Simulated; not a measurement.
Structure (in its standard cell), coordinates from a relaxation at fixed volume with DFT HSE06, scalar-relativistic, plane waves, PAW:

```cif
data_structure
_symmetry_space_group_name_H-M 'P 1'
_symmetry_Int_Tables_number 1
_cell_length_a 4.8479
_cell_length_b 4.8479
_cell_length_c 5.7636
_cell_angle_alpha 90.000
_cell_angle_beta 90.000
_cell_angle_gamma 120.000
_cell_volume 117.31
loop_
_atom_site_label
_atom_site_type_symbol
_atom_site_fract_x
_atom_site_fract_y
_atom_site_fract_z
_atom_site_occupancy
Te1 Te 0.23924 0.00000 0.83333 1
Te2 Te 0.00000 0.23924 0.16667 1
Te3 Te 0.76076 0.76076 0.50000 1
```

What does the kinematic electron diffraction pattern along [102] look like at 80 kV (B = 0.3 Å²)?

The spots form a rectangular net whose two shortest vectors correspond to d = 4.20 Å and 2.23 Å, 90.0° apart. They are 0 -1 0 and -2 1 1. The pattern has symmetry 2. No reflection of this zone is absent.

Strongest reflections with d > 0.80 Å, one of each family (|F|² from tabulated Gaussian fits of the electron scattering factors, times a small damping for the curvature of the Ewald sphere):

| hkl | d (Å) | I (strongest = 100) |
| --- | --- | --- |
| 2 -2 -1 | 1.972 | 100 |
| 0 1 0 | 4.198 | 78 |
| 2 0 -1 | 1.972 | 62 |
| 2 -1 -1 | 2.234 | 62 |
| 0 4 0 | 1.050 | 38 |
| 4 -1 -2 | 1.080 | 36 |

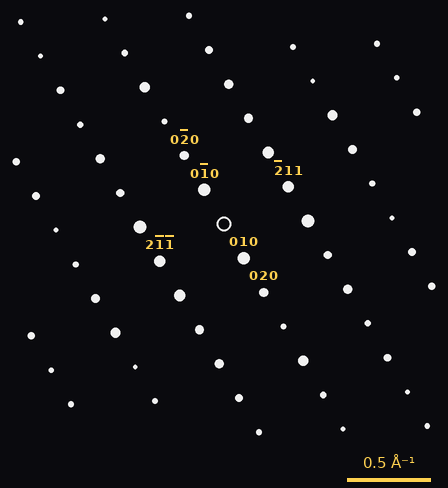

Calculated pattern, seen from the source side with [102] pointing towards the source.

The HSE06 fixed-volume relaxation behind this (3 atoms in its input) took 2.4 min of wall time on 4 threads (processor not recorded). The program was a development build.
